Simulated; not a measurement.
# SiBr$_{4}$: what the fields show

Input file:

```
crystal:
  lattice:
    - [-4.0966875166, 4.0966875166, 4.0966875166]
    - [4.0966875166, -4.0966875166, 4.0966875166]
    - [4.0966875166, 4.0966875166, -4.0966875166]
  atoms:
    - { symbol: Si, position: [0.0, 0.0, 0.0] }
    - { symbol: Br, position: [0.0, 0.0, 0.688210851] }
    - { symbol: Br, position: [0.688210851, 0.0, 0.0] }
    - { symbol: Br, position: [0.0, 0.688210851, 0.0] }
    - { symbol: Br, position: [0.311789149, 0.311789149, 0.311789149] }
basis:
  ecutwfc: 420
kpoints:
  mp_grid: { grid: [4, 4, 4] }
  band_path:
    path:
      - [[0.0, 0.0, 0.0], [0.5, -0.5, 0.5], [0.0, 0.0, 0.5], [0.0, 0.0, 0.0], [0.25, 0.25, 0.25], [0.5, -0.5, 0.5]]
      - [[0.25, 0.25, 0.25], [0.0, 0.0, 0.5]]
    npoints: 4
hamiltonian:
  xc: hse06
scf:
  occupations: { method: gaussian, width: 0.02 }
output:
  forces: true
  stress: true
  eigenvalues: true
  populations: true
  dos: { projected: true, de: 0.02 }
  bader: false
  write_density: true
  write_potential: true
  elf: true
  volumetric_format: npy
```

Launched as:

```sh
dft run input.yaml --threads 1 --pin off --max-ram 2560MiB --backend cpu --events-out ev --progress --plain --runs-dir out
```

Below, planes, directions and counts refer to the conventional cell (a = 8.19 Å, b = 8.19 Å, c = 8.19 Å, α = 90.00°, β = 90.00°, γ = 90.00°).

Space group I-43m; a cell that goes back to a database of computed crystals (as listed there, or changed since), not necessarily the ambient phase; a generated structure, not necessarily the stable one; not relaxed (largest force 0.4 eV/Å).

All numbers below come from an electronic-structure code, DFT HSE06, scalar-relativistic, plane waves, PAW.

Core electrons are frozen (PAW), and the valence fields are smoothed inside the atomic spheres.

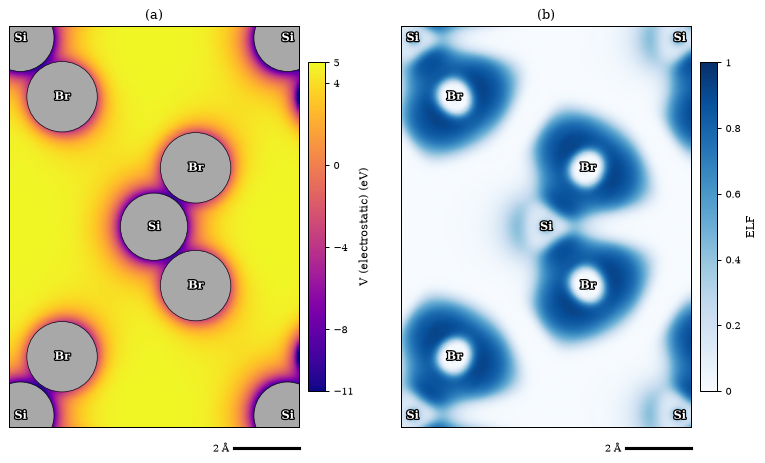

Figure 1. (a) electrostatic potential energy of an electron; (b) electron localisation function on the (101̄) plane of the conventional cell. Grey discs cover the atomic cores in the potential map.

> Describe what can be read from this map.

The section cuts through Si and Br sites. Si–Br (2.21 Å): the ELF peaks at about 0.90 between the atoms (a shared but strongly polarised pair). The ELF also peaks beside Br, away from the bonds: lone-pair regions. Outside the cores the potential energy rises away from the atoms and is highest about 2.9 Å from the nearest atoms; its zero is arbitrary.

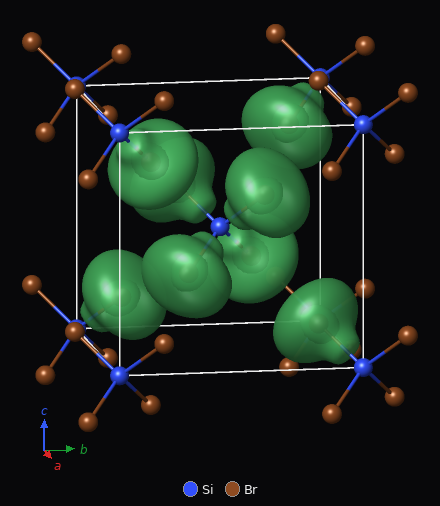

Figure 2. Isosurface of the ELF at 0.7 (green), seen at an oblique angle. Only the valence region is drawn (cores and ρ < 0.01 e/Å³ removed). Sticks mark near contacts.

> What do the ELF domains correspond to?

The ELF exceeds this value in eight regions on Br in which the atom's valence shell and bonds are merged, counted in one cell of 10 atoms. Regions shared between cells count once.

> Does the calculation give a band gap?

It is gapped, with a Kohn–Sham gap of 5.6 eV at the computed k-points (the band edges may lie off the mesh, which would make the gap smaller).

Cost: the HSE06 single point behind this (5 atoms in its input) needed 18 min (wall time) on one thread of Intel Xeon at 2.7 GHz, with a peak memory of 2.3 GiB. The host was shared with other jobs. The program was a development build.
